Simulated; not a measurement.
System: AlNi, space group Pm-3m (No. 221) (one of a set of cubic test structures, which need not be the stable phase).

One of the inputs:
```
crystal:
  lattice:
    - [2.870603442416, 0.0, 0.0]
    - [0.0, 2.870603442416, 0.0]
    - [0.0, 0.0, 2.870603442416]
  atoms:
    - { symbol: Ni, position: [0.0, 0.0, 0.0] }
    - { symbol: Al, position: [0.5, 0.5, 0.5] }
kpoints:
  mp_grid: { grid: [4, 4, 4] }
hamiltonian:
  xc: hse06
  pseudopotentials:
    kind: paw
    paw:
      Al: "pseudopotentials/pbe/paw/dft_paw_generated_hard_1/Al.paw"
      Ni: "pseudopotentials/pbe/paw/dft_paw_generated_hard_1/Ni.paw"
scf:
  occupations: { method: fermi_dirac, width: 0.1 }
  convergence: { dr2_threshold: "1e-10 eV" }
  exx: { energy_threshold: "2e-8 eV", singularity: regularized }
output:
  forces: true
  stress: true
  eigenvalues: true
```

Run as:
```bash
dft run input.yaml --threads 2
```

Method: equation of state of a cubic crystal from periodic Kohn-Sham density functional theory without spin, third-order Birch-Murnaghan fit to the free energies; pressure corrected for the finite basis (development build). Level: HSE06.

- structure type: CsCl
- atoms in cell: 2
- space group number: 221
- lattice centring: simple cubic
- k mesh: 4×4×4
- occupation method: Fermi–Dirac
- occupation width: 0.1 eV
- wave cutoff: 700 eV
- datasets: hard PAW
- density tolerance: 1e-10 eV
- bands: 19
- density cutoff ratio: 4
- search for lower states: default
- exchange singularity: regularized

Predict the energy above the lowest point and pressure against volume. The volume takes the values 11.10, 11.47, 11.83, 12.19, 12.55 Å³/atom.

A third-order Birch–Murnaghan fit gives V0 = 11.69 Å³/atom, B0 = 175 GPa and B′ = 4.4. The energy above the lowest point is 16.6 meV/atom at volume 11.10 Å³/atom and 29.7 meV/atom at 12.55 Å³/atom; the lowest computed point is at volume 11.83 Å³/atom (0.0 meV/atom), and no other minimum shows. The pressure falls from 10.0 GPa at volume 11.10 Å³/atom to −10.7 GPa at 12.55 Å³/atom, and changes sign near 11.70 Å³/atom.

```json
{"volume (Å³/atom)": "11.10", "energy above the lowest point (meV/atom)": "16.6", "pressure (GPa)": "10.0"}
{"volume (Å³/atom)": "11.47", "energy above the lowest point (meV/atom)": "1.5", "pressure (GPa)": "3.5"}
{"volume (Å³/atom)": "11.83", "energy above the lowest point (meV/atom)": "0.0", "pressure (GPa)": "-2.0"}
{"volume (Å³/atom)": "12.19", "energy above the lowest point (meV/atom)": "10.0", "pressure (GPa)": "-6.7"}
{"volume (Å³/atom)": "12.55", "energy above the lowest point (meV/atom)": "29.7", "pressure (GPa)": "-10.7"}
```

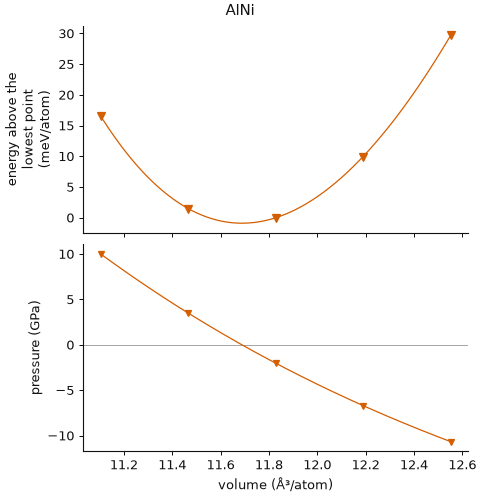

Caveats: coarse k-mesh, values are not converged in k; pseudopotentials made with PBE, not this functional; run without spin, though Ni often carries a moment.
